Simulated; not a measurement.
**Two runs on Hf**

System: Hf (Pm-3m, 1 atom in the cell).
Method of the first run: Kohn-Sham DFT of a periodic cell, PBEsol0, built-in PAW, no spin polarisation.

The structure was built on a prototype by a generator; it need not be a known phase. Text and figures count atoms from 1; the logs count them from 0 in places.

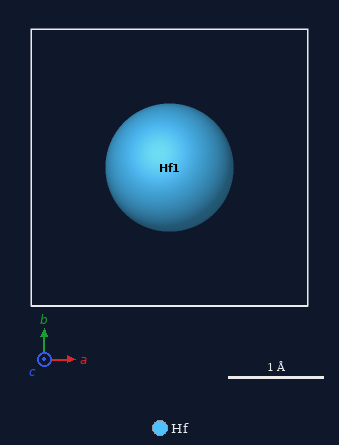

**Figure 1.** The input geometry (ball-and-stick view of the cell of the calculation, along the c axis; atoms are numbered from 1 in the order of the input). An atom can appear more than once, as a periodic image. Near neighbours in the periodic cell (some may lie outside the picture): Hf has 6 Hf at 2.91 Å.

Input, the first run:
```yaml
crystal:
  lattice:
    - [2.91381, 0.0, 0.0]
    - [0.0, 2.91381, 0.0]
    - [0.0, 0.0, 2.91381]
  atoms:
    - { symbol: Hf, position: [0.5, 0.5, 0.5] }
hamiltonian:
  xc: { exchange: pbesol, correlation: pbesol, exx: { coeff: 0.25 } }
  pseudopotentials: { kind: paw }
kpoints:
  mp_grid: { grid: [5, 5, 5] }
scf:
  occupations: { method: fermi_dirac, width: 0.05 }
output:
  forces: true
  stress: true
  eigenvalues: true
relax:
  f_tol: 0.01
  max_steps: 40
  cell: { stress_tol: 0.05 }
```

Hardware: 1 × NVIDIA H100 80GB HBM3, 2 threads of AMD EPYC (Zen 3), 144 GiB of memory available, shared host.

Output, shortened to warnings, some set-up lines, iterations and results (the first run):
```
Basis set: ecut = 420 eV, 461 PW (Γ), exchange–correlation on 40×40×40 points (8 copies of the dense FFT grid, shifted against one another)
Symmetry: 48 space group operations
k-points: 10 of 125
Initial density: superposition of atomic densities (neutral atoms: chi_scale 0, normalization atom), corrected by the library's trained network
[...]
SCF iter   1: F=—  HF=-15596.864367 eV  |F-HF|=—  |Δ(HF+E_count)|=         —  Δρ=6.19e-3  dr2=4.09e-3  ethr=1.77e-3  ⟨swp⟩=5.5  Hψ=608  notcnv=0
SCF iter   2: F=—  HF=-15596.864868 eV  |F-HF|=—  |Δ(HF+E_count)|=   5.01e-4  Δρ=2.87e-3  dr2=7.81e-4  ethr=1.57e-5  ⟨swp⟩=3.1  Hψ=410  notcnv=0
SCF iter   3: F=—  HF=-15596.865104 eV  |F-HF|=—  |Δ(HF+E_count)|=   2.36e-4  Δρ=3.38e-4  dr2=1.25e-5  ethr=4.60e-8  ⟨swp⟩=4.1  Hψ=836  notcnv=0
SCF iter   4: F=—  HF=-15596.865096 eV  |F-HF|=—  |Δ(HF+E_count)|=   8.62e-6  Δρ=1.50e-4  dr2=4.40e-6  ethr=4.60e-8  ⟨swp⟩=4.0  Hψ=516  notcnv=0
SCF iter   5: F=—  HF=-15596.865092 eV  |F-HF|=—  |Δ(HF+E_count)|=   3.21e-6  Δρ=3.80e-5  dr2=1.87e-7  ethr=1.69e-8  ⟨swp⟩=3.7  Hψ=453  notcnv=0
[... 102 lines ...]
SCF 19 converged in 2 iterations: F = -15628.855740 eV  dr2 = 2.68e-13
SCF iter   1: F=—  HF=-15628.855740 eV  |F-HF|=—  |Δ(HF+E_count)|=         —  Δρ=6.65e-8  dr2=2.61e-13  ethr=1.00e-12  ⟨swp⟩=12.4  Hψ=618  notcnv=0
SCF iter   2: F=-15628.855740 eV  HF=-15628.855740 eV  |F-HF|=3.64e-12  |Δ(HF+E_count)|=  3.64e-12  Δρ=2.98e-8  dr2=4.73e-14  ethr=1.00e-12  ⟨swp⟩=3.1  Hψ=325  notcnv=0
SCF 20 converged in 2 iterations: F = -15628.855740 eV  dr2 = 4.73e-14
relax step   6: F+E_penalty+E_count = -15628.85574001 eV  Δ(F+E_penalty+E_count) = +3.638e-12 eV  max|allowed force component| = 0.000e0 eV/Å  Δτ_max = 0.0000 Å  P = +0.001 …
basis re-selected at this cell: Δ(F+E_penalty+E_count) = +3.638e-12 eV, ΔP = -0.000 GPa vs the last step (what re-selecting the basis moved, of the pressure what is left beyond the Pulay correction that the steps carried, after the strain that the cell walked since its last selection, with what the …
hybrid SCF converged: 2 outer / 4 inner (+0 warm-up), last move |dexx| = 2.84e-14 eV, tail = 1.91e-13 eV
Stability not checked: this state was not tested for a lower state beside it, because the functional holds exact exchange (a hybrid, or Hartree-Fock), whose exchange loop this test does not read (fock_operator; see scf.lower_state_search)
Free energy (F): -15628.855740 eV
Frozen-core exchange: fock
Harris-Foulkes:  -15628.855740 eV  (|F-HF|=3.64e-12)
Internal energy: -15628.852914 eV  (E = F + TS)
E sigma→0 (E₀):  -15628.854327 eV
Entropy (-TS):   -0.002826 eV (-2.826 meV/atom)
Fermi energy:    17.522686 eV
--- Per-component energies (eV) ---
  E_band       = -100.662299
  E_kinetic    = 421.874292
  E_local      = -5457.844503  (includes V_loc(G=0)·N_el)
  E_nonlocal   = -1252.224805
  E_hartree    = 2547.665329
  E_xc         = -228.026457
  E_vxc        = -203.768064  (∫ρ·V_xc dr)
  E_exx        = -124.956967  (= α·E_x^exact, valence–valence)
  E_paw        = -6769.940192  (= ΣΔE_a)
  E_vpaw       = 1545.884067  (= ΣTr[D̂ρ^β])
  E_aug_tail   = -0.000001  (compensation charges beyond the density's cutoff)
  E_ewald      = -4767.469431
  E_core_change = 2.069822  (= ΣΔE_core)
  E_smearing   = -0.002826  (= −TS)
  E_closure    = -0.000000  (closes the sum)
  Σ components = -15628.855740   (vs F -15628.855740, Δ=-1.82e-12)
--- Forces (eV/Å), atoms counted from 1 ---
  atom   1  Hf    -0.00000000    -0.00000000    -0.00000000
  max |Σ_I F_I| component: 1.83e-26 eV/Å
--- Stress (GPa, compression-positive) ---
        0.001107      -0.000000      -0.000000
       -0.000000       0.001107       0.000000
       -0.000000       0.000000       0.001107
  P = ⅓ Tr σ = 0.0011 GPa (0.011 kbar)
--- Relaxed structure (4 steps of the walk, 3 accepted, 2 SCFs on fresh bases) ---
  F+E_penalty+E_count = -15628.85574001 eV   max|allowed force component| = 0.000e0 eV/Å   (the final SCF, on the basis selected at the relaxed cell)
  cell:  # Å, volume = 24.3028 Å³
[...]
```

The second run used a changed input.

The two runs side by side:

| quantity | the first run | the second run |
| --- | --- | --- |
| outcome | converged | converged |
| free energy per atom (eV) | −15628.8557 | −15732.2206 |
| energy per atom, smearing taken to zero (eV) | −15628.8543 | −15732.2191 |
| gap on the mesh (eV) | 0.00 | 0.00 |
| pressure (GPa) | 0.00 | 0.01 |
| volume per atom (Å³) | 24.30 | 25.71 |
| largest force (eV/Å) | 0.000 | 0.000 |
| irreducible k-points | 10 | 10 |
| wall time (shared host) | 27 s | 28 s |

What was changed in the input?

The change (lines with − go, lines with + come):
```diff
-  xc: { exchange: pbesol, correlation: pbesol, exx: { coeff: 0.25 } }
+  xc: b3lyp
```

The total energies belong to different methods, so their difference says nothing on which is more stable or more accurate. The volume per atom goes from 24.30 to 25.71 Å³.

Output, shortened to warnings, some set-up lines, iterations and results (the second run):
```
Basis set: ecut = 420 eV, 461 PW (Γ), exchange–correlation on 40×40×40 points (8 copies of the dense FFT grid, shifted against one another)
Symmetry: 48 space group operations
k-points: 10 of 125
Initial density: superposition of atomic densities (neutral atoms: chi_scale 0, normalization atom), corrected by the library's trained network
[...]
SCF iter   1: F=—  HF=-15734.003999 eV  |F-HF|=—  |Δ(HF+E_count)|=         —  Δρ=7.47e-3  dr2=1.66e-2  ethr=1.77e-3  ⟨swp⟩=5.8  Hψ=606  notcnv=0
SCF iter   2: F=—  HF=-15734.002595 eV  |F-HF|=—  |Δ(HF+E_count)|=   1.40e-3  Δρ=3.50e-3  dr2=1.58e-3  ethr=6.01e-6  ⟨swp⟩=2.6  Hψ=743  notcnv=0
SCF iter   3: F=—  HF=-15734.003329 eV  |F-HF|=—  |Δ(HF+E_count)|=   7.34e-4  Δρ=1.38e-3  dr2=2.55e-4  ethr=6.01e-6  ⟨swp⟩=3.0  Hψ=416  notcnv=0
SCF iter   4: F=—  HF=-15734.003401 eV  |F-HF|=—  |Δ(HF+E_count)|=   7.17e-5  Δρ=5.01e-4  dr2=2.64e-5  ethr=9.82e-7  ⟨swp⟩=3.3  Hψ=442  notcnv=0
SCF iter   5: F=—  HF=-15734.003431 eV  |F-HF|=—  |Δ(HF+E_count)|=   3.04e-5  Δρ=6.04e-5  dr2=4.40e-7  ethr=1.02e-7  ⟨swp⟩=3.0  Hψ=410  notcnv=0
[... 102 lines ...]
SCF iter   1: F=—  HF=-15732.220601 eV  |F-HF|=—  |Δ(HF+E_count)|=         —  Δρ=2.34e-6  dr2=2.45e-10  ethr=2.24e-9  ⟨swp⟩=11.1  Hψ=576  notcnv=0
SCF iter   2: F=—  HF=-15732.220601 eV  |F-HF|=—  |Δ(HF+E_count)|=  3.46e-11  Δρ=1.18e-6  dr2=5.72e-11  ethr=1.00e-12  ⟨swp⟩=3.0  Hψ=346  notcnv=0
SCF iter   3: F=-15732.220601 eV  HF=-15732.220601 eV  |F-HF|=3.64e-12  |Δ(HF+E_count)|=  1.46e-11  Δρ=4.92e-8  dr2=8.20e-13  ethr=1.00e-12  ⟨swp⟩=2.1  Hψ=304  notcnv=0
SCF 19 converged in 3 iterations: F = -15732.220601 eV  dr2 = 8.20e-13
relax step   5: F+E_penalty+E_count = -15732.22060101 eV  Δ(F+E_penalty+E_count) = -3.407e-4 eV  max|allowed force component| = 0.000e0 eV/Å  Δτ_max = 0.0000 Å  P = +0.009 …
basis re-selected at this cell: Δ(F+E_penalty+E_count) = -3.407e-4 eV, ΔP = +0.007 GPa vs the last step (what re-selecting the basis moved, of the pressure what is left beyond the Pulay correction that the steps carried, after the strain that the cell walked since its last selection, with what the …
hybrid SCF converged: 2 outer / 8 inner (+0 warm-up), last move |dexx| = 1.09e-10 eV, tail = 4.21e-11 eV
Stability not checked: this state was not tested for a lower state beside it, because the functional holds exact exchange (a hybrid, or Hartree-Fock), whose exchange loop this test does not read (fock_operator; see scf.lower_state_search)
Free energy (F): -15732.220601 eV
Frozen-core exchange: fock
Harris-Foulkes:  -15732.220601 eV  (|F-HF|=3.64e-12)
Internal energy: -15732.217579 eV  (E = F + TS)
E sigma→0 (E₀):  -15732.219090 eV
Entropy (-TS):   -0.003022 eV (-3.022 meV/atom)
Fermi energy:    16.819319 eV
--- Per-component energies (eV) ---
  E_band       = -106.352307
  E_kinetic    = 421.693053
  E_local      = -5600.723512  (includes V_loc(G=0)·N_el)
  E_nonlocal   = -1255.801522
  E_hartree    = 2608.867620
  E_xc         = -243.318582
  E_vxc        = -213.685433  (∫ρ·V_xc dr)
  E_exx        = -99.805703  (= α·E_x^exact, valence–valence)
  E_paw        = -6885.591066  (= ΣΔE_a)
  E_vpaw       = 1524.041166  (= ΣTr[D̂ρ^β])
  E_aug_tail   = -0.000001  (compensation charges beyond the density's cutoff)
  E_ewald      = -4678.675781
  E_core_change = 1.137917  (= ΣΔE_core)
  E_smearing   = -0.003022  (= −TS)
  E_closure    = -0.000001  (closes the sum)
  Σ components = -15732.220601   (vs F -15732.220601, Δ=1.82e-12)
--- Forces (eV/Å), atoms counted from 1 ---
  atom   1  Hf    -0.00000000     0.00000000     0.00000000
  max |Σ_I F_I| component: 1.86e-24 eV/Å
--- Stress (GPa, compression-positive) ---
        0.009384      -0.000000       0.000000
       -0.000000       0.009384       0.000000
        0.000000       0.000000       0.009384
  P = ⅓ Tr σ = 0.0094 GPa (0.094 kbar)
--- Relaxed structure (4 steps of the walk, 3 accepted, 1 SCFs on fresh bases) ---
  F+E_penalty+E_count = -15732.22060101 eV   max|allowed force component| = 0.000e0 eV/Å   (the final SCF, on the basis selected at the relaxed cell)
  cell:  # Å, volume = 25.7129 Å³
[...]
```

For both runs: Spin–orbit coupling is left out, which matters for Hf. For the second run: Points of doubt noted for this run: forces on files of another functional.
